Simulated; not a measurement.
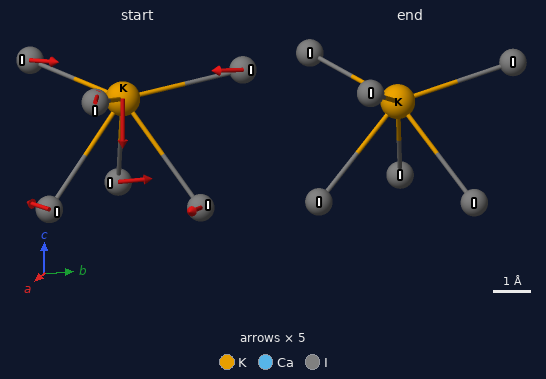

The structure of a crystal of KCaI3 (built on the NaNbO3-161 type type) before (left) and after (right) a relaxation, at one scale. The red arrows give the displacements (the part carried along by the change of the cell is left out), 5 times their true length.

Style: ball-and-stick. Shown: the atoms within 4.2 Å of the atom that moves most (axes of the conventional cell (3 times the calculation's cell)), slightly off an axis. Lengths and directions refer to the drawn axes.

All numbers below come from an electronic-structure code, DFT, PBEsol, plane waves, PAW. Set-up: plane-wave cutoff 420 eV; k-point mesh 4 × 4 × 4; occupations fermi dirac; smearing width 0.03 eV; no spin polarisation; cell and atoms relaxed; force threshold 0.01 eV/Å; at most 120 steps.

Summarise the run.

Answer. After 5 accepted moves (6 points after the start) the energy has fallen by 0.467 eV per cell of the calculation. The largest force component goes from 1.1 to 0.0019 eV/Å. Pressure: 1.38 GPa at the start and 0.01 GPa at the end. The SCF was repeated once at an unchanged geometry on a basis and grid sized afresh for the cell, which shifted the energy by 1.1 meV per cell of the calculation at most. The largest moves relative to the cell, 0.29 Å, are those of K atoms. By element the largest moves are K 0.29 Å, Ca 0.25 Å, I 0.20 Å. Cell: a = b 8.247 → 8.346 Å (+1.2 %), c 20.794 → 21.028 Å (+1.1 %). Volume +3.6 %. Some distances before and after: I–K 3.755 → 3.601 Å, I–K 3.548 → 3.465 Å. Among the angles between lasting bonds that change: I–K–I 138.1° → 147.5°, I–K–I 68.2° → 73.7°, I–K–I 71.0° → 75.2°. The space group stays R3c (No. 161).

Timing: the PBEsol relaxation behind this (10 atoms in its input) took 71 s on 4 threads of Arm Neoverse V1, with a peak memory of 1.2 GiB. Launch command: `dft run input.yaml --threads 4 --pin off --max-ram 4608MiB --backend cpu --events-out ev --progress --plain --runs-dir out`. The host was shared, and the program was a development build.
